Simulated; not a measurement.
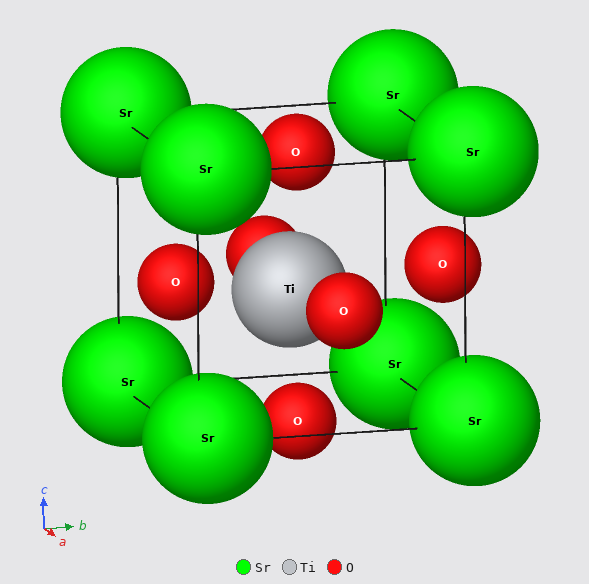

The figure gives a spheres-only picture of the atoms, viewed slightly off an axis. The simulation cell is outlined; an atom on or near a face, edge or corner is repeated at each equivalent position. A few atoms beyond the faces are included.

```yaml
crystal:
  lattice:
    - [3.92077, -0.02048, -0.03729]
    - [-0.02048, 3.98852, -0.00236]
    - [-0.03729, -0.00236, 3.90997]
  atoms:
    - { symbol: Sr, position: [0.95254, 0.04638, 0.00377] }
    - { symbol: Ti, position: [0.48420, 0.49673, 0.42876] }
    - { symbol: O, position: [0.04312, 0.53427, 0.46491] }
    - { symbol: O, position: [0.50542, 0.06405, 0.48902] }
    - { symbol: O, position: [0.51448, 0.51570, 0.94442] }
```

Results below were computed with DFT, PAW plane waves, r2SCAN; the settings were a basis cut at 500 eV, a 5×5×5 k-point mesh, Fermi-Dirac smearing of 0.1 eV, collinear spins.

Q: Predict the Bader charges.

A: Sr +1.62 e; Ti +2.27 e; O -1.33 to -1.28 e.

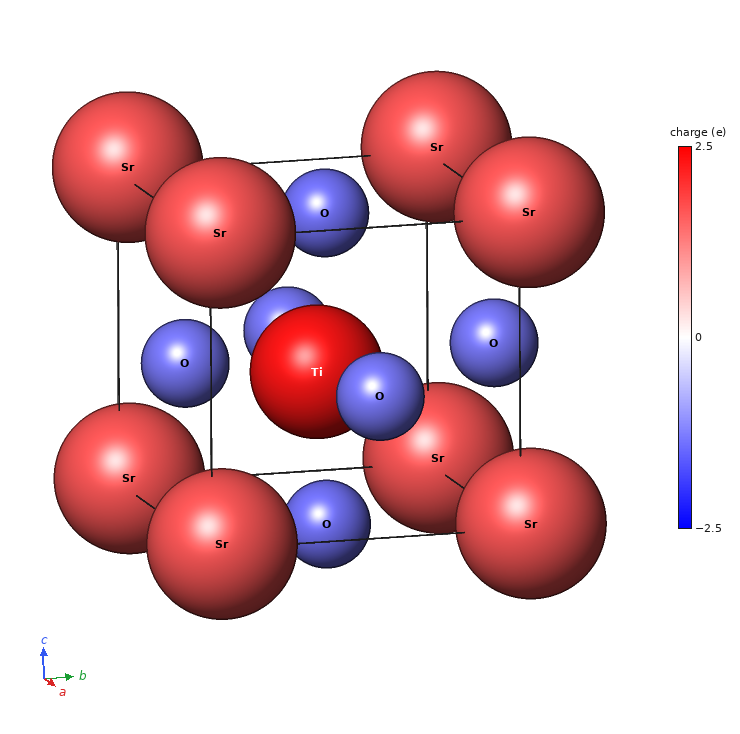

The atoms coloured by those charges.

Provenance: a known structure type with the cell strained and the atoms shaken on purpose; not relaxed. It was the input of a calculation with the program.

At this level of theory the cell isn't at rest (compressed, at 7 GPa and force components up to 2.8 eV/Å), so its distances can differ from those at equilibrium, the more so the softer the solid.

Timing: the run behind this (5 atoms in its input) took 90 s (wall time) on one thread (processor not recorded). The program was a development build.
